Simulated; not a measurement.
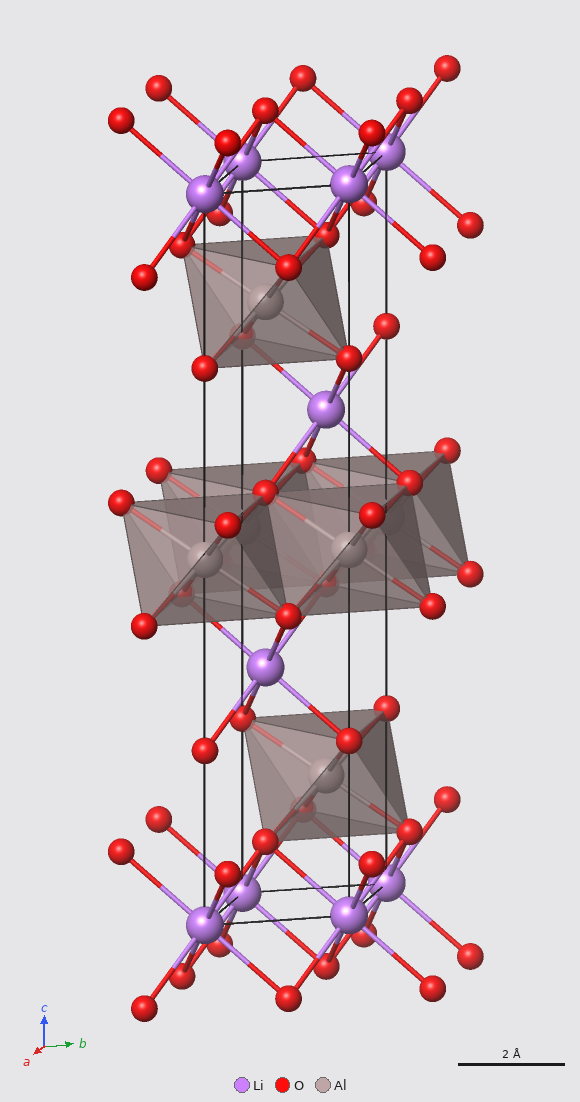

A polyhedral rendering, viewed slightly off an axis. The wireframe shows the drawn cell (a repeat of the simulation cell). Some neighbours outside the box are added.

LiAlO2, a = 2.797 Å, b = 2.845 Å, c = 14.161 Å, α = 90.00°, β = 90.00°, γ = 121.71°. Strictly the space group is P-1 (No. 2, within 0.01 Å). It is a distorted form of a rhombohedral (trigonal R) structure, space group R-3m (No. 166) within 0.25 Å: α-NaFeO₂ type. Origin of the cell: a structure type filled with these elements by a generator (whether the compound takes this form wasn't checked). The cell was then strained or its atoms displaced on purpose. It was run through an electronic-structure code as a DFT input.

This one geometry was computed with an electronic-structure code (DFT, plane waves, PAW) at three levels of theory: HSE06, r2SCAN and PBE. It was relaxed with r2SCAN and then strained.

**Which level gives the highest pressure at this volume, and what does that say about its equilibrium volume?**

Highest: PBE (6.6 GPa), which points to the largest equilibrium volume. Lowest, with the smallest volume: HSE06 (-0.4 GPa). Levels within 0.5 GPa of each other can't be told apart.

**How does the band gap change with the level of theory?**

PBE: a gap of 6.47 eV, indirect; r2SCAN: a gap of 7.39 eV, indirect; HSE06: a gap of 8.34 eV, indirect.

**Collect the results in a table.**

| level | cutoff (eV) | k-mesh of the run's cell | gap (eV) | pressure (GPa) |
| --- | --- | --- | --- | --- |
| HSE06 | 420 | 8×8×8 | 8.34 | -0.4 |
| r2SCAN | 500 | 10×10×10 | 7.39 | 0.3 |
| PBE | 420 | 10×10×10 | 6.47 | 6.6 |

Gaps are taken on the k-mesh or band path of each run.

Wall times with 4 atoms in the input: PBE single point, 12 s; r2SCAN single point, 25 s; HSE06 single point, 7.6 min. They ran on 2 threads (processor not recorded). This isn't a like-for-like benchmark. The program was a development build.
